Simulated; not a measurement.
System: RhO₂, space group Fm-3m (No. 225) (one of a set of cubic test structures, which need not be the stable phase).

One of the inputs:
```
crystal:
  lattice:
    - [0.0, 2.438533285954, 2.438533285954]
    - [2.438533285954, 0.0, 2.438533285954]
    - [2.438533285954, 2.438533285954, 0.0]
  atoms:
    - { symbol: Rh, position: [0, 0, 0] }
    - { symbol: O, position: [0.25, 0.25, 0.25] }
    - { symbol: O, position: [0.75, 0.75, 0.75] }
kpoints:
  mp_grid: { grid: [12, 12, 12] }
hamiltonian:
  xc: r2scan
  pseudopotentials: { kind: paw }
scf:
  occupations: { method: fermi_dirac, width: 0.1 }
output:
  forces: true
  stress: true
```

Launched with:
```bash
dft run input.yaml --threads 1
```

How it was computed, with a development build: equation of state of a cubic crystal from periodic Kohn-Sham density functional theory without spin, third-order Birch-Murnaghan fit to the free energies; pressure corrected for the finite basis. Level: r2SCAN.

structure type fluorite; atoms in cell 3; space group number 225; lattice centring face-centred primitive; k mesh 12×12×12; occupation method Fermi–Dirac; occupation width 0.1 eV; wave cutoff 500 eV; datasets soft-1 PAW; density tolerance 1e−07 eV; bands 19; density cutoff ratio 4; search for lower states default.

Describe the result: the energy above the lowest point and pressure against volume. The volume takes the values 9.08, 9.37, 9.67, 9.96, 10.26 Å³/atom.

A third-order Birch–Murnaghan fit gives V0 = 9.61 Å³/atom, B0 = 282 GPa and B′ = 4.8. The energy above the lowest point is 28.5 meV/atom at volume 9.08 Å³/atom and 34.1 meV/atom at 10.26 Å³/atom; the lowest computed point is at volume 9.67 Å³/atom (0.0 meV/atom). The pressure falls from 18.4 GPa at volume 9.08 Å³/atom to −15.9 GPa at 10.26 Å³/atom, and changes sign near 9.61 Å³/atom.

```tsv
volume (Å³/atom)	energy above the lowest point (meV/atom)	pressure (GPa)
9.08	28.5	18.4
9.37	5.0	7.4
9.67	0.0	-1.8
9.96	10.6	-9.4
10.26	34.1	-15.9
```

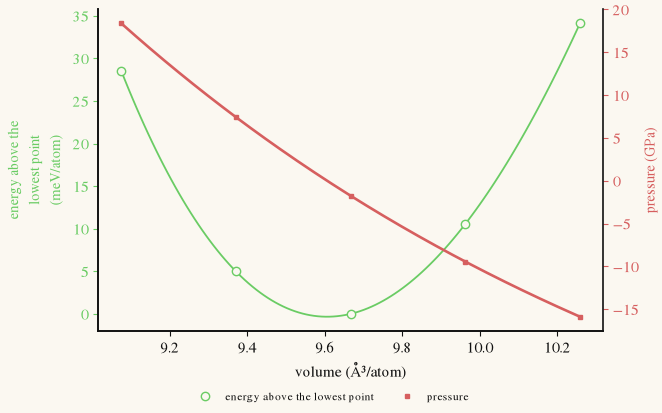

Caveats: cubic model structure, not the ambient form; no spin polarisation, a magnetic state may lie lower.
